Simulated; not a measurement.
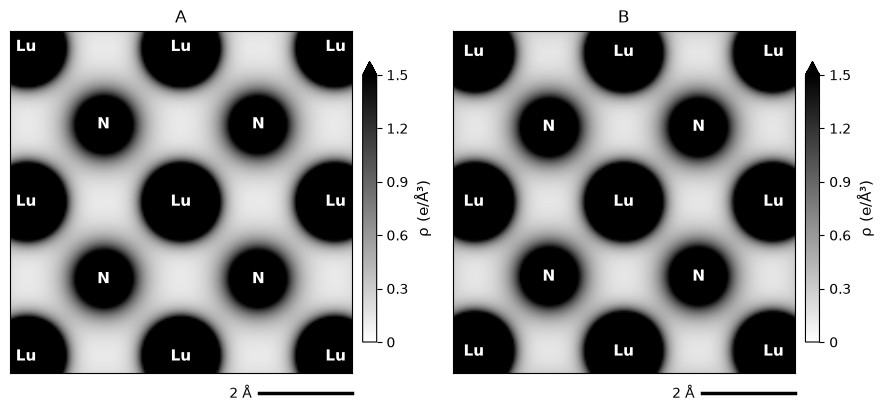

LuN. The valence charge density (pseudo) of two cells that differ in size, on the (011) plane of each (indices in the axes of the calculation cell), at one length scale and on one colour scale; one has 11.9 and the other 13.1 Å³ an atom.

Computed with DFT PBE, scalar-relativistic, plane waves, PAW.

The density is the valence pseudo-density of a PAW calculation; it isn't the true density close to the nuclei.

The larger cell:

```
CELL_PARAMETERS angstrom
0.00000 2.35694 2.35694
2.35694 0.00000 2.35694
2.35694 2.35694 0.00000
ATOMIC_POSITIONS crystal
Lu 0.50000 0.50000 0.50000
N 0.00000 0.00000 0.00000
```

The smaller cell: a = 3.227 Å, b = 3.227 Å, c = 3.227 Å, α = 60.00°, β = 60.00°, γ = 60.00°.

**Which is the denser cell? Describe the effect of the change.**

Panel B is the smaller cell, by 9 % in volume. From the larger cell to the smaller, Lu–N goes from 2.36 to 2.28 Å, and the density at its midpoint from 0.41 to 0.48 e/Å³; the pressure goes from 6 to 28 GPa.

Of two timed runs behind this (PBE single point; inputs of 2 atoms), the shorter needed 6.1 s of wall time and the longer 6.2 s, on one thread of Arm Neoverse V1. The hosts were shared with other jobs. The program was a development build.
